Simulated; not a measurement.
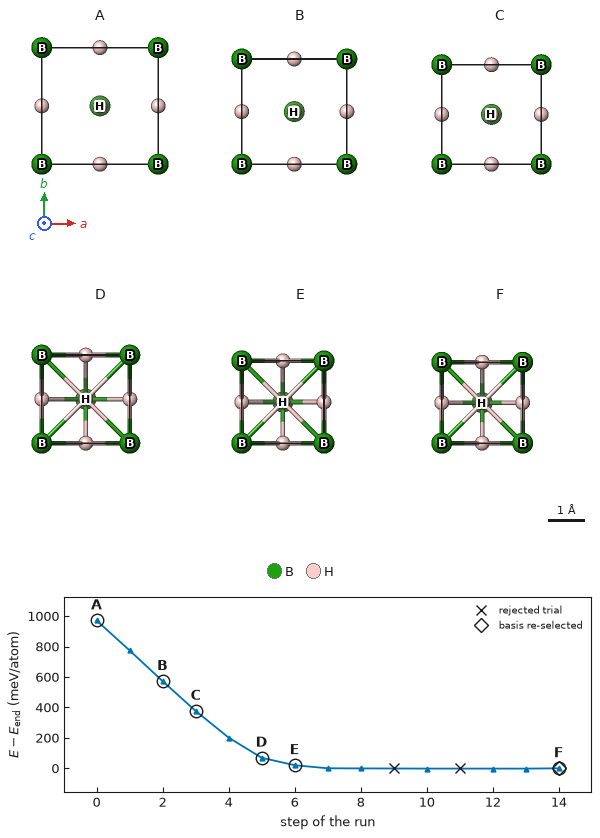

Frames of a relaxation of solid BH₃ (built on the TiAl3 (D0_22)_139 type) (coarse preliminary run), marked on the history of the run. Style: ball-and-stick. Shown: the conventional cell (2 times the calculation's cell), along the c axis. Lengths and directions refer to the drawn axes.

Case: TiAl3 (D0_22) type (I4/mmm, No. 139).

These are results of DFT PBE, scalar-relativistic, plane waves, PAW, not measurements. (plane-wave cutoff 420 eV; k-point mesh 8 × 8 × 8; occupations gaussian; smearing width 0.1 eV; no spin polarisation; cell and atoms relaxed; force threshold 0.04 eV/Å; at most 70 steps)

Describe the path.

The atoms keep their places relative to the cell (all moves are under 0.005 Å). The volume changes by −62.6 %, with a = b 3.283 → 2.281 Å (−30.5 %), c 7.334 → 5.681 Å (−22.5 %). Some distances before and after: B–B 3.283 → 2.281 Å, B–H 2.322 → 1.613 Å, B–H 2.461 → 1.821 Å. The space group stays I4/mmm (No. 139). The energy falls by 972 meV per atom in 11 accepted moves (14 points after the start). All forces vanish by symmetry, so only the cell relaxes. The pressure goes from −21.68 to −0.15 GPa. The line search rejected the trial steps at points 9, 11 of the run, counted from 0. At 1 point the geometry stayed and the basis and grid were re-selected for the new cell (energy shift of 2.1 meV per atom at most each time). Energy changes below include the shifts from bases selected anew. From step 0 to 2: volume −25.6 %, energy −399 meV per atom. From step 2 to 3: volume −14.3 %, energy −196 meV per atom. From step 3 to 5: volume −27.9 %, energy −308 meV per atom. From step 5 to 6: volume −9.8 %, energy −49.0 meV per atom. From step 6 to 14: volume −9.9 %, energy −20.2 meV per atom.

```csv
step,"E − E(0), meV/atom","pressure, GPa","volume, Å³/atom",note
0,0.00,-21.68,9.884,
1,-196.63,-25.16,8.546,
2,-398.88,-28.28,7.349,
3,-594.39,-30.02,6.300,
4,-769.95,-27.84,5.359,
5,-902.33,-20.56,4.544,
6,-951.35,-12.92,4.099,
7,-971.40,3.05,3.616,
8,-972.28,0.19,3.686,
9,-972.11,-2.81,3.768,rejected
10,-973.46,-0.15,3.696,
11,-967.70,-0.02,3.705,rejected
12,-973.55,-0.18,3.697,
13,-973.68,-0.07,3.694,
14,-971.59,-0.15,3.694,"same geometry, new basis"
```

Cost: the PBE cell relaxation behind this (4 atoms in its input) needed 10 s of wall time on one thread of Intel Xeon 6975P-C (Granite Rapids), with a peak memory of 0.34 GiB. The command was `dft run input.yaml --threads 1 --pin off --max-ram 2560MiB --backend cpu --events-out ev --progress --plain --runs-dir out`. The host was shared, so the time is rough. The program was a development build.
